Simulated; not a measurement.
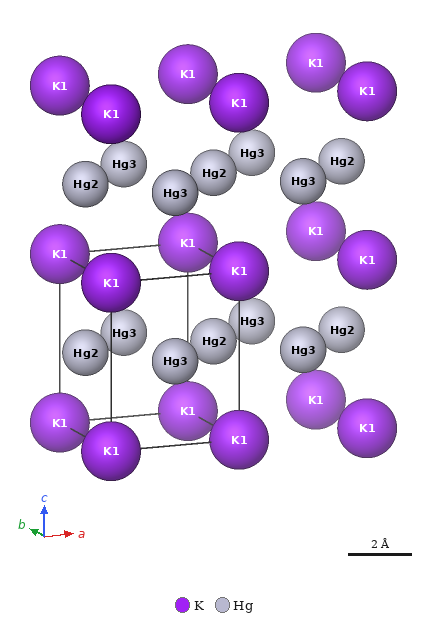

Figure 1. The starting structure (spheres-only view of the cell of the calculation, repeated 2 × 1 × 2, seen slightly off an axis; atoms are numbered from 1 in the order of the input).

Geometry relaxation, with input and output: KHg2

The run: geometry relaxation of KHg2 (P4/mmm, 3 atoms in the cell). Method and program: DFT PBE, scalar-relativistic, plane waves, PAW, no spin polarisation.

The structure was made by a generator, so it may or may not be a known phase. Figures and captions count atoms from 1; the log counts them from 0 in places.

**The program's output**
```
Engine: dft, aarch64-unknown-linux-gnu
Pseudopotentials: kind: paw
Pseudopotential: K, paw, valence charge 9, recommended cutoff 420 eV (normal), K.paw
Pseudopotential: Hg, paw, valence charge 20, recommended cutoff 420 eV (normal), Hg.paw
Functional definition: PBE
  parameter kappa = 0.804
  parameter beta = 0.06672455060314922
  exchange = pbe_x(kappa = kappa, mu = beta*pi^2/3)
  correlation = pbe_c(beta = beta)
Crystal: 3 atoms, lattice volume = 108.021 Å³
Basis set: ecut = 420 eV, 2099 PW (Γ), exchange–correlation on 60×60×80 points (8 copies of the dense FFT grid, shifted against one another)
Bands: 30, of which v1, the nominal top of the filled ones, is band 25 counted from 1 (24 counted from 0)
Symmetry: 16 space group operations
Space group: P4/mmm (ITA 123), of the structure as read, at distance tolerance 4.8e-5 Å
k-points: 105 of 800
Non-local potential: K, projectors of the file, l = 0: 3, l = 1: 2, l = 2: 2
Non-local potential: Hg, projectors of the file, l = 0: 3, l = 1: 2, l = 2: 2, l = 3: 1
PAW form: soft (Blöchl's): semilocal exchange-correlation on the pseudo side does not see the compensation charge
PAW one-centre angular grid: K, 110 points (default); XC on 64 Gauss nodes
PAW one-centre angular grid: Hg, 590 points (default); XC on 64 Gauss nodes
Initial density: superposition of atomic densities (neutral atoms: chi_scale 0, normalization atom), corrected by the library's trained network
Initial wavefunctions: pseudopotential atomic-orbital guess
Functional: x = pbe(κ = 0.804, μ = 0.2195149727645171), c = pbe(β = 0.06672455060314922)
SCF iter   1: F=—  HF=-29165.267467 eV  |F-HF|=—  |Δ(HF+E_count)|=         —  Δρ=9.28e-4  dr2=1.72e-3  ethr=1.77e-3  ⟨swp⟩=6.8  Hψ=12931  notcnv=0
preconditioner: auto → LDOS  [metal: Δε(μ)=0.037 eV  Ē_g=10.992 eV  σ=0.100 eV  W_gap=0.20  n_scr=28 (ndim 8)  ℏωp=19.9 eV  f_vac=0.182  D(μ)=1.32/eV (n_scr^D=6)  β→1.0]
SCF iter   2: F=—  HF=-29165.268773 eV  |F-HF|=—  |Δ(HF+E_count)|=   1.31e-3  Δρ=4.05e-4  dr2=2.46e-4  ethr=3.51e-6  ⟨swp⟩=2.5  Hψ=5777  notcnv=0
SCF iter   3: F=—  HF=-29165.268886 eV  |F-HF|=—  |Δ(HF+E_count)|=   1.13e-4  Δρ=4.43e-4  dr2=2.24e-4  ethr=5.02e-7  ⟨swp⟩=2.0  Hψ=5447  notcnv=0
SCF iter   4: F=—  HF=-29165.268823 eV  |F-HF|=—  |Δ(HF+E_count)|=   6.27e-5  Δρ=6.48e-5  dr2=8.49e-6  ethr=4.57e-7  ⟨swp⟩=2.0  Hψ=4452  notcnv=0
SCF iter   5: F=—  HF=-29165.268800 eV  |F-HF|=—  |Δ(HF+E_count)|=   2.33e-5  Δρ=1.71e-5  dr2=5.41e-7  ethr=1.73e-8  ⟨swp⟩=2.0  Hψ=4368  notcnv=0
SCF iter   6: F=-29165.268800 eV  HF=-29165.268800 eV  |F-HF|=5.09e-9  |Δ(HF+E_count)|=   1.95e-7  Δρ=3.89e-6  dr2=2.39e-8  ethr=2.04e-10  ⟨swp⟩=9.0  Hψ=13957  notcnv=0
SCF 1 converged in 6 iterations: F = -29165.268800 eV  dr2 = 2.39e-8
  greatest PAW one-centre occupation: 1.000 electrons in one spin orbital (limit 2), on the Hg atom at site 2 (counted from 0), in its partial waves of l = 0
relax step   1: F+E_penalty+E_count = -29165.26880037 eV  Δ(F+E_penalty+E_count) = +0.000e0 eV  max|allowed force component| = 3.964e-29 eV/Å  Δτ_max = 0.0000 Å  P = +1.150 GPa  Ω = 108.021 Å³  fix = [volume]  reactions: volume +1.150 GPa  (6 SCF iters, dr2 threshold 1.00e-7 eV, accepted)
Initial density: handed on by an earlier stage of this run
Initial wavefunctions: pseudopotential atomic-orbital guess (no wavefunctions were taken with the density)
iter 1 solved again at ethr=1.02e-8 eV; its pass at ethr=3.10e-3 eV (dr2=4.99e-6 eV) is discarded
SCF iter   1: F=—  HF=-29165.268826 eV  |F-HF|=—  |Δ(HF+E_count)|=         —  Δρ=3.78e-6  dr2=2.35e-8  ethr=1.02e-8  ⟨swp⟩=4.0  Hψ=21977  notcnv=0
preconditioner: auto → LDOS  [metal: Δε(μ)=0.018 eV  Ē_g=10.986 eV  σ=0.100 eV  W_gap=0.10  n_scr=28 (ndim 8)  ℏωp=19.9 eV  f_vac=0.186  D(μ)=1.33/eV (n_scr^D=6)  β→1.0]
SCF iter   2: F=—  HF=-29165.268800 eV  |F-HF|=—  |Δ(HF+E_count)|=   2.54e-5  Δρ=1.90e-6  dr2=5.57e-9  ethr=4.79e-11  ⟨swp⟩=2.0  Hψ=5237  notcnv=0
SCF iter   3: F=—  HF=-29165.268800 eV  |F-HF|=—  |Δ(HF+E_count)|=   1.40e-9  Δρ=1.86e-6  dr2=3.65e-9  ethr=1.14e-11  ⟨swp⟩=2.0  Hψ=5521  notcnv=0
SCF iter   4: F=—  HF=-29165.268800 eV  |F-HF|=—  |Δ(HF+E_count)|=  8.73e-10  Δρ=3.27e-7  dr2=1.50e-10  ethr=7.44e-12  ⟨swp⟩=2.2  Hψ=5392  notcnv=0
SCF iter   5: F=-29165.268800 eV  HF=-29165.268800 eV  |F-HF|=7.28e-12  |Δ(HF+E_count)|=  7.28e-12  Δρ=7.80e-8  dr2=1.24e-11  ethr=1.00e-12  ⟨swp⟩=5.1  Hψ=10979  notcnv=0
SCF 2 converged in 5 iterations: F = -29165.268800 eV  dr2 = 1.24e-11
relax step   2: F+E_penalty+E_count = -29165.26880038 eV  Δ(F+E_penalty+E_count) = -4.293e-9 eV  max|allowed force component| = 4.385e-29 eV/Å  Δτ_max = 0.0000 Å  P = +1.150 GPa  Ω = 108.021 Å³  fix = [volume]  reactions: volume +1.150 GPa  stress off target by 6.23e-2 GPa on what of the cell is left free  SCF on the basis re-selected at this cell (its energy is not comparable with the rows above)  (5 SCF iters)
```

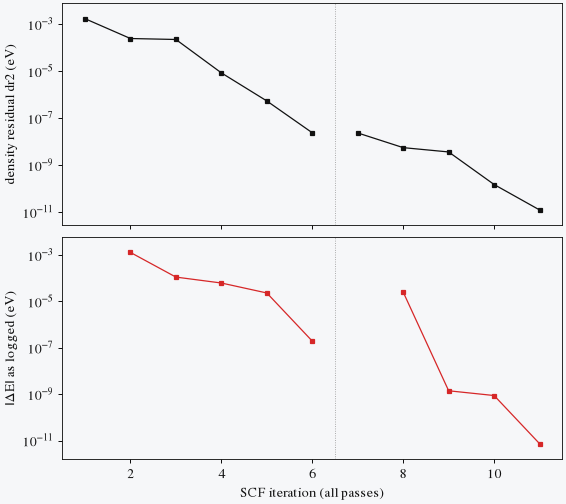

Figure 2. Convergence of the self-consistent field: density residual dr2 and size of the energy change against the SCF iteration. The dotted lines part the SCF passes of the relaxation: geometry steps, rejected trials and re-solves on a re-selected basis. The passes take 6 and 5 iterations.

```
basis re-selected at this cell: Δ(F+E_penalty+E_count) = -4.293e-9 eV, ΔP = -0.000 GPa vs the last step (what re-selecting the basis moved, of the pressure what is left beyond the Pulay correction that the steps carried, after the strain that the cell walked since its last selection, with what the two solves' SCF thresholds leave and, on support functions, any second-order correction that the steps lacked; it is no measure of the basis error at this ecutwfc). This SCF's stress stands 6.23e-2 GPa from its target on what of the cell is left free (relax.cell.stress_tol is 1.00e-1 GPa) and its largest allowed force component is 4.38e-29 eV/Å (relax.f_tol is 1.00e-2 eV/Å): within both
SCF converged after 5 iterations
Free energy (F): -29165.268800 eV
Harris-Foulkes:  -29165.268800 eV  (|F-HF|=7.28e-12)
Internal energy: -29165.262140 eV  (E = F + TS)
E sigma→0 (E₀):  -29165.265470 eV
Entropy (-TS):   -0.006660 eV (-2.220 meV/atom)
Fermi energy:    7.742521 eV
--- Per-component energies (eV) ---
  E_band       = -1150.847317
  E_kinetic    = 1463.829472
  E_local      = -8100.232650  (includes V_loc(G=0)·N_el)
  E_nonlocal   = 156.463103
  E_hartree    = 3467.278732
  E_xc         = -576.514755
  E_vxc        = -689.916922  (∫ρ·V_xc dr)
  E_paw        = -20671.878961  (= ΣΔE_a)
  E_vpaw       = -915.549371  (= ΣTr[D̂ρ^β])
  E_aug_tail   = 0.001842  (compensation charges beyond the density's cutoff)
  E_ewald      = -4904.208924
  E_smearing   = -0.006660  (= −TS)
  E_closure    = 0.000000  (closes the sum)
  Σ components = -29165.268800   (vs F -29165.268800, Δ=0.00e0)
--- Forces (eV/Å), atoms counted from 1 ---
  atom   1  K     -0.00000000    -0.00000000     0.00000000
  atom   2  Hg     0.00000000     0.00000000     0.00000000
  atom   3  Hg    -0.00000000     0.00000000     0.00000000
  max |Σ_I F_I| component: 4.48e-29 eV/Å
--- Stress (GPa, compression-positive) ---
        1.180690       0.000000       0.000000
        0.000000       1.180690       0.000000
        0.000000       0.000000       1.087294
  P = ⅓ Tr σ = 1.1496 GPa (11.496 kbar)
--- Band table (eV; the first three rows and the last of 105) ---
  k-point 0: bands = ["-107.3041", "-107.3029", "-55.7807", "-55.7765", "-55.7408", "-55.7408", "-55.7007", "-55.7007", "-23.7322", "-7.2243", "-7.2237", "-7.2237", "-0.1024", "-0.0996", "0.1561", "0.5364", "0.5364", "1.0419", "1.1464", "1.1464", "1.1742", "1.5026", "1.9880", "8.0011", "8.1561", "9.4541", "9.7647", "9.7647", "13.0148", "13.7996"]
  k-point 1: bands = ["-107.3041", "-107.3029", "-55.7807", "-55.7765", "-55.7408", "-55.7408", "-55.7007", "-55.7007", "-23.7322", "-7.2287", "-7.2241", "-7.2241", "-0.1023", "-0.0916", "0.1577", "0.5398", "0.5398", "1.0472", "1.1467", "1.1467", "1.2226", "1.5026", "1.9880", "7.5720", "8.0458", "9.7232", "9.7232", "10.0876", "12.2343", "13.9004"]
  k-point 2: bands = ["-107.3041", "-107.3029", "-55.7807", "-55.7765", "-55.7408", "-55.7408", "-55.7007", "-55.7007", "-23.7320", "-7.2393", "-7.2251", "-7.2251", "-0.1019", "-0.0736", "0.1616", "0.5479", "0.5479", "1.0598", "1.1476", "1.1476", "1.3494", "1.5026", "1.9880", "6.7632", "8.1708", "9.6270", "9.6270", "10.9957", "11.3312", "14.1849"]
  k-point 104: bands = ["-107.3035", "-107.3035", "-55.7786", "-55.7786", "-55.7512", "-55.7212", "-55.7205", "-55.6906", "-23.7257", "-7.2869", "-7.2869", "-7.2161", "0.1084", "0.1084", "0.3318", "0.4353", "1.0012", "1.0012", "1.0728", "1.0728", "1.1711", "1.2465", "5.0620", "5.0620", "7.0439", "7.2134", "9.4335", "9.4335", "10.2566", "12.8047"]
--- Relaxed structure (1 steps of the walk, 1 accepted, 1 SCFs on fresh bases) ---
  F+E_penalty+E_count = -29165.26880038 eV   max|allowed force component| = 4.385e-29 eV/Å   (the final SCF, on the basis selected at the relaxed cell)
  cell:  # Å, volume = 108.0212 Å³
    - [4.417185688, 0.0, 0.0]
    - [0.0, 4.417185688, 0.0]
    - [0.0, 0.0, 5.5362771169]
  atoms:
    - { symbol: K, position: [0.0, 0.0, 0.0] }
    - { symbol: Hg, position: [0.0, 0.5, 0.4999999999999999] }
    - { symbol: Hg, position: [0.5, 0.0, 0.4999999999999999] }
```

**Trajectory as extended XYZ (Å, eV, eV/Å), 2 frames, from step=1 to step=2**
```
3
Lattice="4.4172 0.0000 0.0000 0.0000 4.4172 0.0000 0.0000 0.0000 5.5363" Properties=species:S:1:pos:R:3:forces:R:3 step=1 energy=-29165.26880 pressure_GPa=1.15
K     0.0000    0.0000    0.0000    0.0000   0.0000   0.0000
Hg    0.0000    2.2086    2.7681    0.0000   0.0000   0.0000
Hg    2.2086    0.0000    2.7681    0.0000   0.0000   0.0000
3
Lattice="4.4172 0.0000 0.0000 0.0000 4.4172 0.0000 0.0000 0.0000 5.5363" Properties=species:S:1:pos:R:3:forces:R:3 step=2 energy=-29165.26880 pressure_GPa=1.15
K     0.0000    0.0000    0.0000    0.0000   0.0000   0.0000
Hg    0.0000    2.2086    2.7681    0.0000   0.0000   0.0000
Hg    2.2086    0.0000    2.7681    0.0000   0.0000   0.0000
```

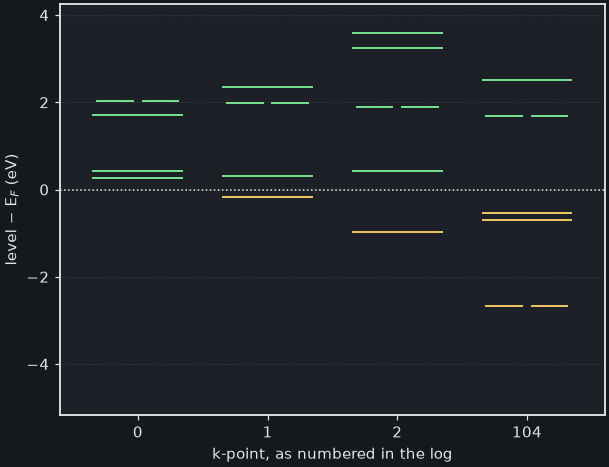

Figure 3. Kohn–Sham levels near the Fermi level (dotted) at the few k-points that the log prints; levels within 0.02 eV of each other stand side by side. The system is metallic on the full mesh.

This output came from the following input.

**Input**
```yaml
crystal:
  lattice:
    - [4.417185688, 0.0, 0.0]
    - [0.0, 4.417185688, 0.0]
    - [0.0, 0.0, 5.5362771169]
  atoms:
    - { symbol: K, position: [0.0, 0.0, 0.0] }
    - { symbol: Hg, position: [0.0, 0.5, 0.5] }
    - { symbol: Hg, position: [0.5, 0.0, 0.5] }
basis:
  ecutwfc: 420
kpoints:
  mp_grid: { grid: [10, 10, 8] }
hamiltonian:
  xc: pbe
scf:
  occupations: { method: gaussian, width: 0.1 }
output:
  forces: true
  stress: true
  eigenvalues: true
relax:
  adjacent_minimum: "off"
  f_tol: 0.01
  max_steps: 30
  cell: { stress_tol: 0.1, fix: [volume] }
```

Command:
```bash
dft run input.yaml --threads 1 --pin off --max-ram 3072MiB --backend cpu --events-out ev --progress --plain --runs-dir out
```

**Key numbers**

- outcome: converged
- space group (tolerance 0.01 Å): P4/mmm (123)
- electrons treated: 49
- free energy: −29165.2688 eV
- Fermi energy: 7.743 eV
- gap on the k-point mesh: none (metallic)
- pressure: 1.15 GPa
- final volume: 108.02 Å³
- largest force (length of the vector) at the end: under 0.001 eV/Å
- final cell: a = 4.417 Å, b = 4.417 Å, c = 5.536 Å, α = 90.00°, β = 90.00°, γ = 90.00°
- hardware: 1 thread of Arm Neoverse V2, 24 GiB of memory available, shared host
- wall time: 26 s
- peak memory: 0.52 GiB

**Notes**

Spin–orbit coupling is left out, which matters for Hg.
